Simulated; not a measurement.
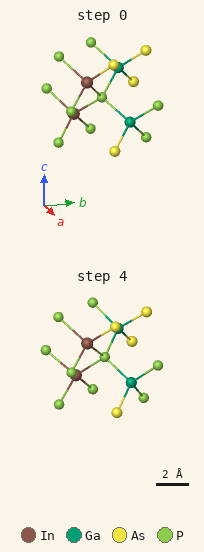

The structure of crystalline In₁₆Ga₁₆As₁₆P₁₆ (a generated structure, set up in P1) before (top) and after (bottom) a relaxation, at one scale.

A ball-and-stick model of the atoms within 4.2 Å of the atom that moves most (axes of the cell of the calculation), seen slightly off an axis.

Theory: DFT, PBEsol, PAW, plane waves. Set-up: plane-wave cutoff 420 eV; k-point mesh 1 × 1 × 1; mesh shifted by (0.5, 0.5, 0.5); no spin polarisation; cell relaxed at fixed shape; force threshold 0.03 eV/Å; at most 80 steps.

Question: What changed between the two?

Answer: After 4 geometry steps the energy has fallen by 51.3 meV per atom. Largest force component: 2.1 eV/Å at the start, 0.0086 eV/Å at the end. The pressure goes from 1.16 to 0.00 GPa. The largest move relative to the cell is that of a P atom, 0.20 Å along [0 3 1]. Largest moves by element: P 0.20 Å, As 0.19 Å, Ga 0.14 Å, In 0.14 Å. Cell: a = b = c 11.538 → 11.545 Å (+0.1 %). Volume +0.2 %. Among the contacts that change: In–P 2.422 → 2.569 Å, Ga–P 2.534 → 2.402 Å, As–In 2.471 → 2.592 Å, Ga–P 2.530 → 2.418 Å. Bond angles that change, for instance: P–Ga–P 108.7° → 115.5°, P–Ga–P 108.6° → 114.4°, Ga–P–Ga 108.0° → 113.2°. The space group stays P1 (No. 1).

The run behind this (64 atoms in its input) took 7.2 s of wall time on one NVIDIA GB300 GPU, with 8 threads of Arm Neoverse V2. The host was shared, and the program was a development build.
